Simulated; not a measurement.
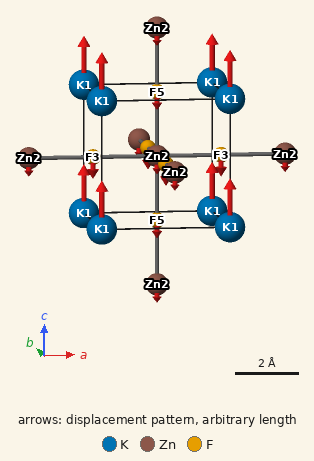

The lowest optical mode of solid KZnF3 (a generated structure), space group Pm-3m (No. 221), at the zone centre. Displacements are drawn as red arrows; their common scale and sign are arbitrary. The picture is a ball-and-stick view of the cell of the calculation, seen from a free direction. Only the shorter bonds are drawn.

Computed with an electronic-structure code, DFT PBE, scalar-relativistic, plane waves, PAW.

Input
```yaml
crystal:
  lattice:
    - [4.1274997999, 0.0, 0.0]
    - [0.0, 4.1274997999, 0.0]
    - [0.0, 0.0, 4.1274997999]
  atoms:
    - { symbol: K, position: [0.0, 0.0, 0.0] }
    - { symbol: Zn, position: [0.5, 0.5, 0.5] }
    - { symbol: F, position: [0.0, 0.5, 0.5] }
    - { symbol: F, position: [0.5, 0.0, 0.5] }
    - { symbol: F, position: [0.5, 0.5, 0.0] }
basis:
  ecutwfc: 420
kpoints:
  mp_grid: { grid: [6, 6, 6] }
hamiltonian:
  xc: pbe
scf:
  occupations: { method: fixed }
output:
  eigenvalues: true
phonons:
  method: dfpt
  dielectric: true
  rigid_motions: translations
  eigenvectors: true
  qmesh: [2, 2, 2]
  temperatures: { t_max: 1000, t_step: 100 }
  qpath:
    path:
      - [[0.0, 0.0, 0.0], [0.0, 0.5, 0.0], [0.5, 0.5, 0.0], [0.0, 0.0, 0.0], [0.5, 0.5, 0.5], [0.0, 0.5, 0.0]]
      - [[0.5, 0.5, 0.5], [0.5, 0.5, 0.0]]
    npoints: 8
```

Launched with:
```bash
dft run input.yaml --threads 1 --pin off --max-ram 2560MiB --backend cpu --events-out ev --progress --plain --runs-dir out
```

Frequencies are those without the non-analytic (LO–TO) term.

Is this crystal at a minimum with respect to the drawn distortion?

Yes: this softest mode has a real frequency, and so have all others here. That speaks for this wave vector alone: the rest of the zone isn't judged here. This is the T₁u mode (triply degenerate; one member of the set is drawn) at 114 cm⁻¹, the lowest optical level, infrared-active by symmetry. All motion is along c; the kinetic energy is shared as K 75 %, F 17 %, Zn 8 %. Its infrared intensity is 4.8 (D/Å)²/amu for the set.

The PBE phonon run behind this took 10 min on one thread of Intel Xeon at 2.5 GHz (Skylake/Cascade Lake), with a peak memory of 0.89 GiB. The host was shared, and the program was a development build.
